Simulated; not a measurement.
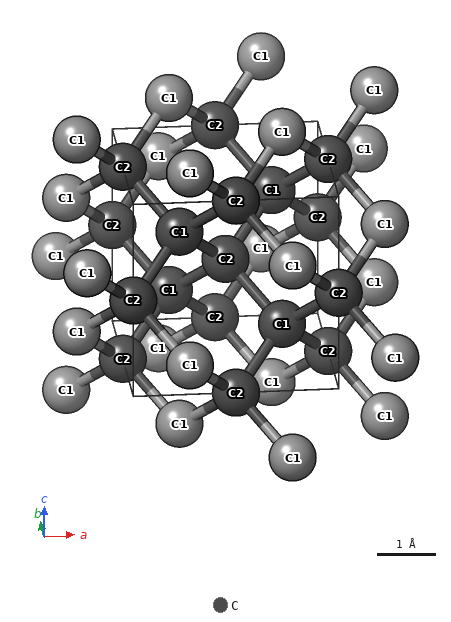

Fig. 1: The input geometry of run A (ball-and-stick view of the cell 4 times as large as that of the calculation, set on its symmetry axes, seen at an oblique angle; neighbours outside the cell are drawn fainter; atoms are numbered from 1 in the order of the input).

## C: a changed input and its effect

System: C (2 atoms in the cell).
Method of run A: DFT PBE, scalar-relativistic, plane waves, PAW, no spin polarisation.

The structure was made by a generator; it need not be a known phase. Text and figures count atoms from 1; the logs count them from 0 in places.

## Input, run A
```yaml
crystal:
  lattice:
    - [0.0, 1.7856546291, 1.7856546291]
    - [1.7856546291, 0.0, 1.7856546291]
    - [1.7856546291, 1.7856546291, 0.0]
  atoms:
    - { symbol: C, position: [0.75, 0.75, 0.75] }
    - { symbol: C, position: [0.5, 0.5, 0.5] }
basis:
  ecutwfc: 420
  ecutrho_ratio: 4
kpoints:
  mp_grid: { grid: [10, 10, 10] }
hamiltonian:
  xc: pbe
scf:
  occupations: { method: gaussian, width: 0.05 }
output:
  forces: true
  stress: true
  eigenvalues: true
```

Hardware: 4 threads of an Arm (aarch64) CPU, shared host.

## Output, shortened to warnings, some set-up lines, iterations and results (run A)
```
Basis set: ecut = 420 eV, 229 PW (Γ), exchange–correlation on 36×36×36 points (8 copies of the dense FFT grid, shifted against one another)
Symmetry: 48 space group operations
k-points: 47 of 1000
Initial density: superposition of atomic densities (neutral atoms: chi_scale 0, normalization atom), corrected by the library's trained network
[...]
SCF iter   1: F=—  HF=-501.615477 eV  |F-HF|=—  |Δ(HF+E_count)|=         —  Δρ=1.79e-3  dr2=1.07e-4  ethr=1.77e-3  ⟨swp⟩=4.7  Hψ=2435  notcnv=0
SCF iter   2: F=—  HF=-501.615578 eV  |F-HF|=—  |Δ(HF+E_count)|=   1.02e-4  Δρ=9.17e-4  dr2=2.84e-5  ethr=1.34e-6  ⟨swp⟩=2.2  Hψ=914  notcnv=0
SCF iter   3: F=—  HF=-501.615628 eV  |F-HF|=—  |Δ(HF+E_count)|=   4.95e-5  Δρ=1.33e-4  dr2=1.28e-6  ethr=3.55e-7  ⟨swp⟩=2.1  Hψ=554  notcnv=0
SCF iter   4: F=—  HF=-501.615627 eV  |F-HF|=—  |Δ(HF+E_count)|=   4.44e-7  Δρ=5.76e-5  dr2=1.98e-7  ethr=1.60e-8  ⟨swp⟩=1.7  Hψ=475  notcnv=0
SCF iter   5: F=-501.615627 eV  HF=-501.615627 eV  |F-HF|=2.68e-10  |Δ(HF+E_count)|=   2.62e-9  Δρ=1.93e-6  dr2=1.39e-10  ethr=2.47e-9  ⟨swp⟩=2.5  Hψ=574  notcnv=0
SCF iter   6: F=-501.615627 eV  HF=-501.615627 eV  |F-HF|=6.59e-12  |Δ(HF+E_count)|=  3.56e-10  Δρ=2.05e-7  dr2=1.94e-12  ethr=1.74e-12  ⟨swp⟩=1.0  Hψ=1107  notcnv=0
SCF 1 converged in 6 iterations: F = -501.615627 eV  dr2 = 1.94e-12
SCF converged after 6 iterations
Free energy (F): -501.615627 eV
Harris-Foulkes:  -501.615627 eV  (|F-HF|=6.59e-12)
Internal energy: -501.615627 eV  (E = F + TS)
E sigma→0 (E₀):  -501.615627 eV
Fermi energy:    15.332074 eV
--- Per-component energies (eV) ---
  E_band       = 34.342154
  E_kinetic    = 184.272425
  E_local      = -122.680743  (includes V_loc(G=0)·N_el)
  E_nonlocal   = 53.269443
  E_hartree    = 26.822477
  E_xc         = -97.362734
  E_vxc        = -120.866878  (∫ρ·V_xc dr)
  E_paw        = -198.420343  (= ΣΔE_a)
  E_vpaw       = -13.297071  (= ΣTr[D̂ρ^β])
  E_aug_tail   = 0.000018  (compensation charges beyond the density's cutoff)
  E_ewald      = -347.516170
  E_smearing   = -0.000000  (= −TS)
  E_closure    = 0.000000  (closes the sum)
  Σ components = -501.615627   (vs F -501.615627, Δ=0.00e0)
--- Forces (eV/Å), atoms counted from 1 ---
  atom   1  C      0.00000000     0.00000000    -0.00000000
  atom   2  C      0.00000000    -0.00000000     0.00000000
  max |Σ_I F_I| component: 7.40e-17 eV/Å
--- Stress (GPa, compression-positive) ---
        0.086925       0.000000      -0.000000
       -0.000000       0.086925      -0.000000
       -0.000000       0.000000       0.086925
  P = ⅓ Tr σ = 0.0869 GPa (0.869 kbar)
```

For run B the input was changed thus:
```diff
-  mp_grid: { grid: [10, 10, 10] }
+  mp_grid: { grid: [8, 8, 8] }
-  xc: pbe
+  xc: hse06
```

How does run B compare with run A?

The total energies belong to different methods, so their difference says nothing on which is more stable or more accurate. The gap on the mesh goes from 4.17 to 5.28 eV. The pressure goes from 0.09 to −9.85 GPa. The functional changes from PBE to HSE06. The SCF takes 8 iterations against 6. The irreducible k-points go from 47 to 29.

## Output, shortened to warnings, some set-up lines, iterations and results (run B)
```
Warning: output.stress: scf.convergence.dr2_threshold = 1e-7 eV (the SCF's general default) is looser than the 2e-10 eV advised for a printed stress (1e-10 eV for each atom of the cell: 2). What an SCF threshold leaves in a stress goes as its square root, and in the free energy as the threshold itself, and one threshold admits the most on a small cell: of the crystals measured, under no hybrid …
Warning: output.stress: scf.exx.energy_threshold = 1e-6 eV is looser than the 2e-8 eV advised for a stress under a hybrid functional (1e-8 eV for each atom of the cell: 2). Every SCF of the exchange loop can meet its threshold on dr2 while the loop round them stops early: no threshold on dr2 bounds what that leaves in the stress. Set scf.exx.energy_threshold to 2e-8 eV or tighter. The threshold …
Basis set: ecut = 420 eV, 229 PW (Γ), exchange–correlation on 36×36×36 points (8 copies of the dense FFT grid, shifted against one another)
Symmetry: 48 space group operations
k-points: 29 of 512
Initial density: superposition of atomic densities (neutral atoms: chi_scale 0, normalization atom), corrected by the library's trained network
[...]
SCF iter   1: F=—  HF=-501.614888 eV  |F-HF|=—  |Δ(HF+E_count)|=         —  Δρ=1.72e-3  dr2=9.78e-5  ethr=1.77e-3  ⟨swp⟩=2.0  Hψ=1457  notcnv=0
SCF iter   2: F=-501.615068 eV  HF=-501.615020 eV  |F-HF|=4.85e-5  |Δ(HF+E_count)|=   1.32e-4  Δρ=8.36e-4  dr2=1.88e-5  ethr=1.22e-6  ⟨swp⟩=2.0  Hψ=349  notcnv=0
SCF 1 stopped early in 2 iterations: F = -501.615068 eV  dr2 = 1.88e-5
SCF iter   1: F=—  HF=-501.759975 eV  |F-HF|=—  |Δ(HF+E_count)|=         —  Δρ=9.96e-3  dr2=4.64e-3  ethr=2.35e-6  ⟨swp⟩=5.5  Hψ=1075  notcnv=0
SCF iter   2: F=—  HF=-501.758170 eV  |F-HF|=—  |Δ(HF+E_count)|=   1.80e-3  Δρ=4.23e-3  dr2=7.46e-4  ethr=2.35e-6  ⟨swp⟩=3.0  Hψ=546  notcnv=0
SCF iter   3: F=—  HF=-501.759677 eV  |F-HF|=—  |Δ(HF+E_count)|=   1.51e-3  Δρ=8.90e-4  dr2=2.69e-5  ethr=2.35e-6  ⟨swp⟩=3.0  Hψ=477  notcnv=0
SCF iter   4: F=-501.759667 eV  HF=-501.759667 eV  |F-HF|=2.42e-7  |Δ(HF+E_count)|=   1.01e-5  Δρ=1.42e-4  dr2=1.91e-6  ethr=8.60e-9  ⟨swp⟩=2.8  Hψ=849  notcnv=0  defer=3
SCF 2 stopped early in 4 iterations: F = -501.759667 eV  dr2 = 1.91e-6
SCF iter   1: F=—  HF=-501.759721 eV  |F-HF|=—  |Δ(HF+E_count)|=         —  Δρ=8.80e-5  dr2=3.16e-7  ethr=7.89e-7  ⟨swp⟩=3.3  Hψ=534  notcnv=0
SCF iter   2: F=-501.759721 eV  HF=-501.759721 eV  |F-HF|=4.72e-9  |Δ(HF+E_count)|=   1.48e-8  Δρ=1.72e-5  dr2=9.66e-9  ethr=3.02e-9  ⟨swp⟩=3.0  Hψ=458  notcnv=0
SCF 3 converged in 2 iterations: F = -501.759721 eV  dr2 = 9.66e-9
  Residual-converged pass: ⟨swp⟩=2.9  Hψ=413  notcnv=0  max |occ|·‖R‖ = 2.4e-6 eV (tolerance 2.4e-6 eV)  dr2=9.69e-9  dr2_onsite=8.91e-10  max |Δocc| = 0.0e0
hybrid outer 2: dexx = +1.195e-7 eV, tail = 2.48e-8 eV, Δε = 2.22e-3 eV (about 1.22e-4 eV left of the loop's levels)
hybrid SCF converged: 2 outer / 6 inner (+2 warm-up), last move |dexx| = 1.19e-7 eV, tail = 2.48e-8 eV
Stability not checked: this state was not tested for a lower state beside it, because the functional holds exact exchange (a hybrid, or Hartree-Fock), whose exchange loop this test does not read (fock_operator; see scf.lower_state_search)
Free energy (F): -501.759721 eV
Frozen-core exchange: fock
Harris-Foulkes:  -501.759721 eV  (|F-HF|=4.72e-9)
Internal energy: -501.759721 eV  (E = F + TS)
E sigma→0 (E₀):  -501.759721 eV
Fermi energy:    15.267118 eV
--- Per-component energies (eV) ---
  E_band       = 22.477621
  E_kinetic    = 183.739474
  E_local      = -120.913618  (includes V_loc(G=0)·N_el)
  E_nonlocal   = 52.178651
  E_hartree    = 26.508456
  E_xc         = -78.862971
  E_vxc        = -96.896126  (∫ρ·V_xc dr)
  E_exx        = -18.275967  (= α·E_x^exact, valence–valence)
  E_paw        = -198.583158  (= ΣΔE_a)
  E_vpaw       = -12.095838  (= ΣTr[D̂ρ^β])
  E_aug_tail   = 0.000018  (compensation charges beyond the density's cutoff)
  E_ewald      = -347.516170
  E_core_change = -0.034436  (= ΣΔE_core)
  E_smearing   = -0.000000  (= −TS)
  E_closure    = 0.000000  (closes the sum)
  Σ components = -501.759721   (vs F -501.759721, Δ=0.00e0)
--- Forces (eV/Å), atoms counted from 1 ---
  atom   1  C      0.00000000    -0.00000000    -0.00000000
  atom   2  C      0.00000000    -0.00000000    -0.00000000
  max |Σ_I F_I| component: 8.79e-17 eV/Å
--- Stress (GPa, compression-positive) ---
       -9.849893      -0.000000       0.000000
       -0.000000      -9.849893      -0.000000
        0.000000       0.000000      -9.849893
  P = ⅓ Tr σ = -9.8499 GPa (-98.499 kbar)
```

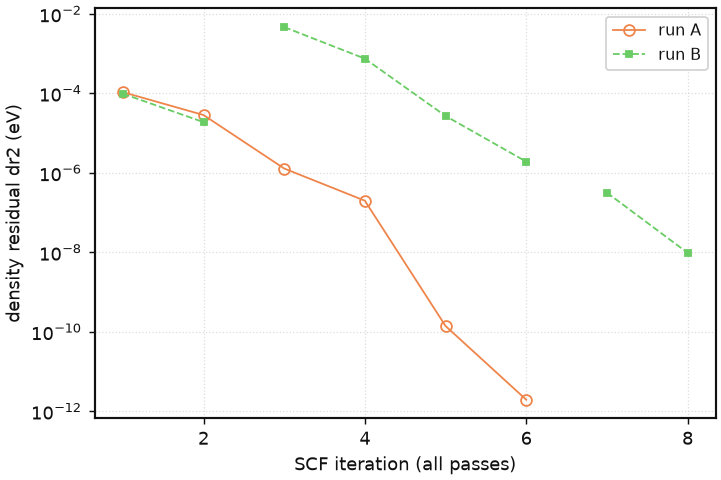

Fig. 2: Convergence of the two runs: density residual dr2 against the SCF iteration. A break in a curve parts two SCF passes. Run A takes 6 iterations in all, and run B takes 8.

## The two runs side by side

```csv
quantity,run A,run B
outcome,converged,converged
free energy per atom (eV),−250.8078,−250.8799
gap on the mesh (eV),4.17,5.28
pressure (GPa),0.09,−9.85
largest force (eV/Å),0.000,0.000
SCF iterations,6,8
irreducible k-points,47,29
plane waves at Γ,229,229
```

For run B: Warnings: the exchange loop's threshold is looser than advised for the stress; the SCF threshold is looser than advised for the printed stress. The cell is under a tension of 9.8 GPa at this level, so it is not at its volume of zero pressure.

Wall times with 2 atoms in the input: PBE single point, 0.2 s; HSE06 single point, 2.6 s. They ran on 4 threads (processor not recorded). The times give a sense of scale, and aren't a controlled comparison. The program was a development build.
